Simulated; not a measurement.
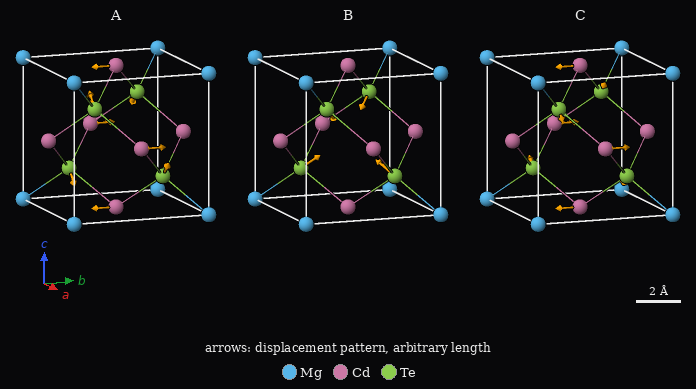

Three optical modes of crystalline MgCd$_{3}$Te$_{4}$ (a generated structure) at the zone centre, in no order (one member of each degenerate set). Displacements are drawn as orange arrows; their common scale and sign are arbitrary. A ball-and-stick model of the cell of the calculation, seen slightly off an axis.

Computed with DFT PBE, scalar-relativistic, plane waves, PAW. Set-up: plane-wave cutoff 420 eV; k-point mesh 4 × 4 × 4; occupations fixed; no spin polarisation.

Frequencies are those without the non-analytic (LO–TO) term.

Question: Rank the modes by frequency, softest first.

Answer: C (35 cm⁻¹), B (118 cm⁻¹), A (135 cm⁻¹). C, T₁: The Mg atoms stay at rest; atoms of one kind move against one another, with no net shift of any sublattice; it mainly bends the Mg–Te, Cd–Te bonds; the kinetic energy is shared as Cd 62 %, Te 38 %. B, A₁: The Mg and Cd atoms stay at rest; atoms of one kind move against one another, with no net shift of their sublattice; it stretches short Mg–Te bonds (2.82 Å). A, T₁: The Mg atoms stay at rest; atoms of one kind move against one another, with no net shift of any sublattice; of the bonds it mainly stretches Cd–Te, some lengthening while others shorten; the kinetic energy is shared as Te 62 %, Cd 38 %.

Run time: the PBE phonon run behind this took 2 min of wall time on 4 threads of Intel Xeon 6975P-C (Granite Rapids), with a peak memory of 3.4 GiB. The command was `dft run input.yaml --threads 4 --pin off --max-ram 8192MiB --backend cpu --events-out ev --progress --plain --runs-dir out`. The host was shared, and the program was a development build.
